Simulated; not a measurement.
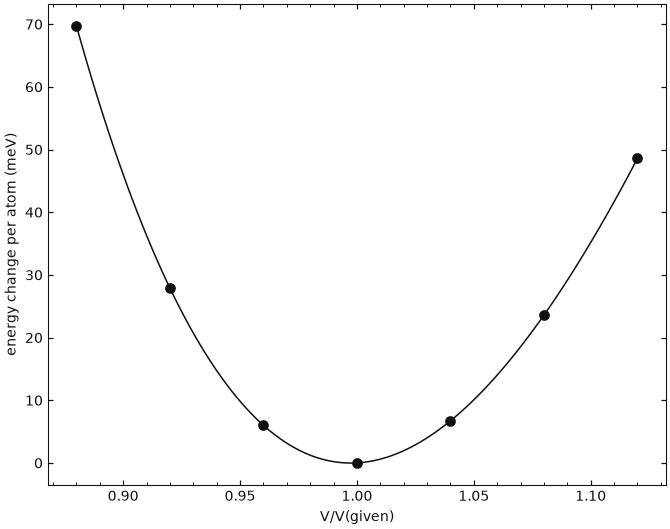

Plotted: energy change per atom against V/V(given).

Method: plane-wave DFT, scalar-relativistic PAW made under PBE with cores redone for the functional, no dispersion; the given relaxed cell is scaled uniformly, energy at zero smearing counts from the unscaled cell, pressure at the given Fermi-Dirac smearing is positive in compression. Level: BLYP, no spin polarisation.

### For which of these solids was it computed?
A. Se, P6_3/mmc (No. 194), 24.8 Å³/atom
B. Ru, Fd-3m (No. 227), 21.2 Å³/atom
C. Hf, Pm-3m (No. 221), 25.8 Å³/atom

A, Se: energy change per atom from 0.00 meV to 69.74 meV, V0 24.69 Å³/atom, B0 51.8 GPa. The others give: Hf, energy change per atom from 0.00 meV to 96.88 meV, V0 25.81 Å³/atom, B0 69.6 GPa; Ru, energy change per atom from 0 meV to 173 meV, V0 21.21 Å³/atom, B0 143 GPa.

Cost: 21 timed runs behind this (BLYP equation of state) needed 0.6 to 3.1 s of wall time each (median 0.87 s), on 2 threads of Arm Neoverse V1 or Intel Xeon 6975P-C (Granite Rapids). The hosts were shared with other jobs. The program was a development build.
